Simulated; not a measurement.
## Electronic structure of FeO in real space

```
Fe O
1.0
     2.61247    0.00000    0.00000
     0.00000    2.61247    0.00000
     0.00000    0.00000    2.61247
Fe O
1 1
Direct
  0.01260 0.00000 0.99642
  0.48413 0.49953 0.50036
```

Space group Pm (the run itself found P1); a generated structure, not necessarily the stable one; built by placing these elements on a known structure type; changed on purpose from its base cell (atoms moved at random by about 0.05 A); computed pressure about 10 GPa in this cell; spin-polarised.

These are results of Kohn-Sham DFT of a periodic cell, PBE, built-in PAW, not measurements.

In a PAW calculation such maps are meaningful between the atoms, not at the nuclei.

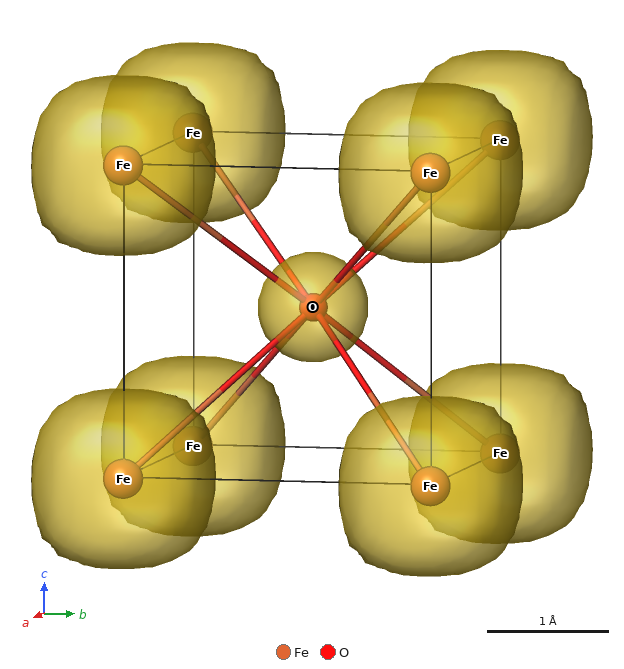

Figure 1. Isosurface of the spin density (up minus down) at +0.3 e/Å³ (yellow), seen slightly off an axis. Sticks mark near contacts.

**Which atoms carry the moments, and with what signs?**

The largest spin moments sit on Fe: +3.4 μB in one cell of 2 atoms, with smaller moments on O (up to +0.40 μB): parallel main moments, as they must be, since the calculation's own cell holds one magnetic site. The cell of the calculation (2 atoms) carries 4.0 μB of net spin moment.

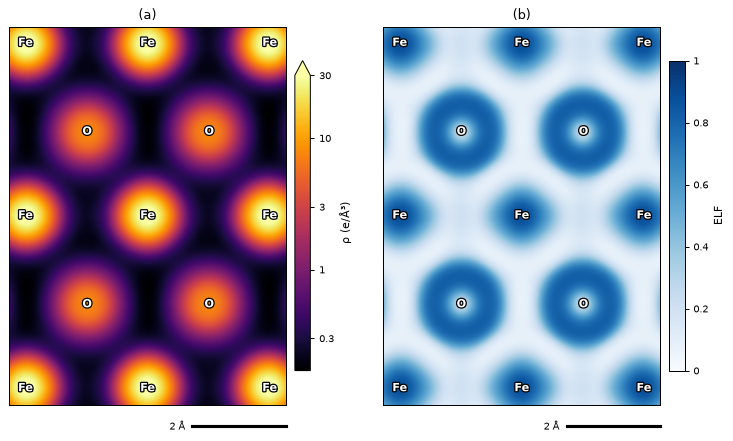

Figure 2. (a) valence electron density; (b) electron localisation function on the (110) plane of the conventional cell.

**What does the map show?**

- Atoms in the plane: Fe and O.
- Fe–O (2.22 Å): ρ at the midpoint is about 0.37 e/Å³; the ELF peaks at about 0.80 in the valence shell of O, 0.6 Å from its nucleus, and is about 0.15 at the midpoint (no localised pair shows between them).
- Fe–O (2.30 Å): the density is about 0.3 e/Å³ at the midpoint; the ELF peaks at about 0.80 in the valence shell of O, 0.6 Å from its nucleus, and drops to about 0.10 between the two atoms (no shared electron pair shows on this line).
- Between the atoms the lowest density in this plane is 0.17 e/Å³.
- The features right at Fe lie inside the PAW spheres, where the map follows smoothed inner orbitals and isn't to be read closely.

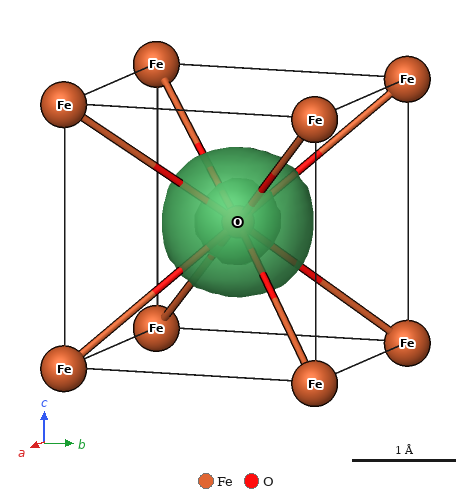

Figure 3. Isosurface of the ELF at 0.75 (green), seen slightly off an axis. Core shells and regions of very low density are left out. Sticks mark near contacts.

**Identify the bonds, lone pairs and shells in this picture.**

At this value the surface marks out one region wrapped around O (its valence shell), counted in one cell of 2 atoms. Regions shared between cells count once. Profiles from the grid: Fe–O (2.21 Å): the ELF peaks at about 0.80 in the valence shell of O, 0.6 Å from its nucleus, and is about 0.15 at the midpoint (no localised pair shows between them).

**Metal or insulator at this level of theory?**

It has no gap at the Fermi level in this calculation; for some compounds with open d or f shells that is a failure of the functional, or of the magnetic order tried, and not a property.

Cost: a run of the PBE single point behind this (2 atoms in its input) took 31 s of wall time on one thread of Intel Xeon at 2.3 GHz, with a peak memory of 0.62 GiB. Launch command: `dft run input.yaml --threads 1 --pin off --max-ram 3584MiB --backend cpu --events-out ev --progress --plain --runs-dir out`. The host was shared, so the time is rough. The program was a development build.
